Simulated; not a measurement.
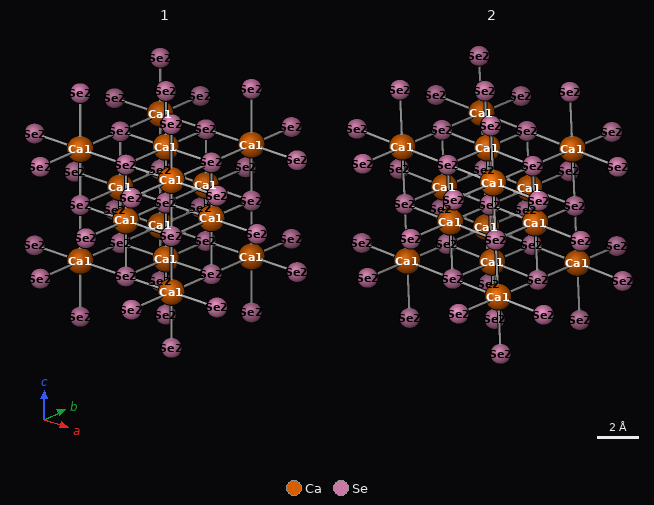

Two geometries of a crystal of CaSe (built on the rocksalt type) at its r2SCAN-relaxed geometry: one is the relaxed structure, the other was perturbed away from it. The picture is a ball-and-stick view of the conventional cell (4 times the calculation's cell), seen from a free direction. Lengths and directions refer to the drawn axes.

The calculation used an electronic-structure code, DFT, r2SCAN, plane waves, PAW. Settings: plane-wave cutoff 500 eV; k-point mesh 8 × 8 × 8; occupations fixed; no spin polarisation.

Question: Which is the distorted one, and what does the distortion cost?

Answer: Structure 2 is the perturbed one. The cell is strained by −3.6 % along [1 1 1] and +5.0 % across it (volume +6.3 %). The atoms and the free axis were relaxed with r2SCAN under that strain, and this is a single point on that geometry. Near-neighbour distances before and after: Ca–Se 2.968 → 3.034 Å. The space group (tolerance 0.01 Å) goes from Fm-3m (No. 225) to R-3m (No. 166). The energy rises by 37.6 meV per atom. The pressure goes from 0.0 to −2.9 GPa. The principal stresses (compression positive) are 0.0 GPa along [1 1 1] and −4.3 GPa across it. All forces vanish by symmetry.

Timing: of two timed runs behind this (r2SCAN single point; inputs of 2 atoms), the shorter took 8.9 s of wall time and the longer 11 s, on 4 threads of Intel Xeon at 2.5 GHz (Skylake/Cascade Lake). Launch command: `dft run input.yaml --threads 4 --pin off --max-ram 4608MiB --backend cpu --events-out ev --progress --plain --runs-dir out`. The hosts were shared with other jobs. The program was a development build.
